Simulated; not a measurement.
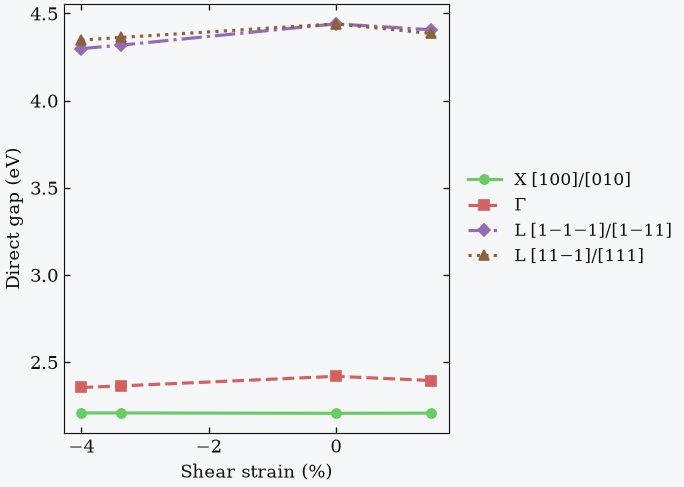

Direct gap at each named k point.

System: fluorite-type TiO2, space group Fm-3m, 3 atoms in the primitive cell, relaxed with r2SCAN; unstrained, cubic a = 4.794 Å. The cell is sheared in the xy plane (engineering strain), and the atoms are relaxed again with r2SCAN. Points keep the names and reduced coordinates of the unstrained primitive cell. Method: r2SCAN, built-in PAW set, no spin polarisation, no spin-orbit coupling, 10×10×10 k mesh, 500 eV cutoff.

**How does each gap move from −4 % to +1.5 %?**

X [100]/[010] stays within 0.01 eV, Γ goes from 2.35 through a maximum of 2.42 eV near 0 % to 2.39 eV, L [1−1−1]/[1−11] goes from 4.30 through a maximum of 4.44 eV near 0 % to 4.41 eV and L [11−1]/[111] goes from 4.35 through a maximum of 4.44 eV near 0 % to 4.38 eV.

**How fast does it move with strain?**

A straight line through the points has a slope of 0 at X [100]/[010] (meV for each 1 % of strain). No slope is given for Γ, L [1−1−1]/[1−11] and L [11−1]/[111], where the curve bends too much.

The values:
```csv
strain,X [100]/[010] (eV),Γ (eV),L [1−1−1]/[1−11] (eV),L [11−1]/[111] (eV)
−4 %,2.21,2.35,4.30,4.35
−3.38 %,2.21,2.36,4.32,4.36
0 %,2.21,2.42,4.44,4.44
+1.5 %,2.21,2.39,4.41,4.38
```

The smallest gap over all k points computed is 1.51, 1.51, 1.51 and 1.51 eV in turn; it lies up to 0.70 eV under the lowest value plotted. The PAW data sets were made with another functional. LDA, GGA and most meta-GGA functionals understate gaps. The cell was built by a generator and needn't be a form met in nature. The usual form of TiO2 is rutile or anatase.

Time and hardware: 4 timed runs behind this (r2SCAN single point; inputs of 3 atoms) took 2.9 to 24 s of wall time each, on 2 to 4 threads of Arm Neoverse V2 (where recorded). Launch command of the longest: `dft run input.yaml --threads 2 --pin off --max-ram 2211MiB --backend cpu --events-out ev --progress --plain --runs-dir out`. Some hosts were shared, so the times are rough. The program was a development build.
